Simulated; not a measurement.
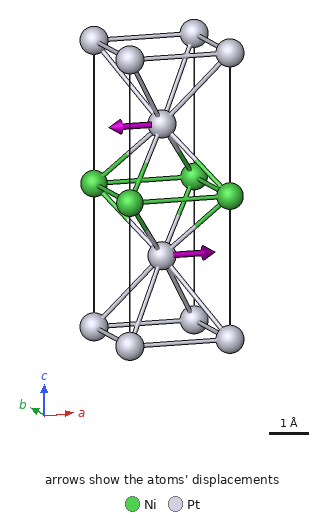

The lowest optical mode of solid NiPt3 (a generated structure), space group P4/mmm (No. 123), at the zone centre. The purple arrows are the displacements of the atoms (eigenvector over the root of the mass), of arbitrary overall length and sign. Style: ball-and-stick. Shown: the cell of the calculation, slightly off an axis.

Level of theory: DFT PBE, scalar-relativistic, plane waves, PAW.

Input
```yaml
crystal:
  lattice:
    - [2.7661323436, 0.0, 0.0]
    - [0.0, 2.7661323436, 0.0]
    - [0.0, 0.0, 7.5998915445]
  atoms:
    - { symbol: Ni, position: [0.0, 0.0, 0.5], spin: 0.88 }
    - { symbol: Pt, position: [0.0, 0.0, 0.0], spin: 0.19 }
    - { symbol: Pt, position: [0.5, 0.5, 0.269957582], spin: 0.31 }
    - { symbol: Pt, position: [0.5, 0.5, 0.730042418], spin: 0.31 }
basis:
  ecutwfc: 420
kpoints:
  mp_grid: { grid: [16, 16, 6] }
hamiltonian:
  xc: pbe
scf:
  occupations: { method: gaussian, width: 0.2 }
output:
  eigenvalues: true
  populations: true
magnetization:
  spin_polarized: true
phonons:
  method: dfpt
  eigenvectors: true
```

Run as
```bash
dft run input.yaml --threads 1 --pin off --max-ram 2560MiB --backend cpu --events-out ev --progress --plain --runs-dir out
```

The frequencies depend somewhat on the k-mesh and the smearing.

> Is the structure stable against all modes at this point?

Yes: this softest mode has a real frequency, and so have all others here. That speaks for this wave vector alone: the rest of the zone isn't judged here. This is the E_g mode (doubly degenerate; one member of the set is drawn) at 77 cm⁻¹, the lowest optical level, Raman-active by symmetry. The Ni and Pt (1a) atoms stay at rest; atoms of one kind move against one another, with no net shift of their sublattice.

The PBE phonon run behind this took 23 min of wall time on one thread of Intel Xeon 6975P-C (Granite Rapids), with a peak memory of 2 GiB. The host was shared, so the time is rough. The program was a development build.
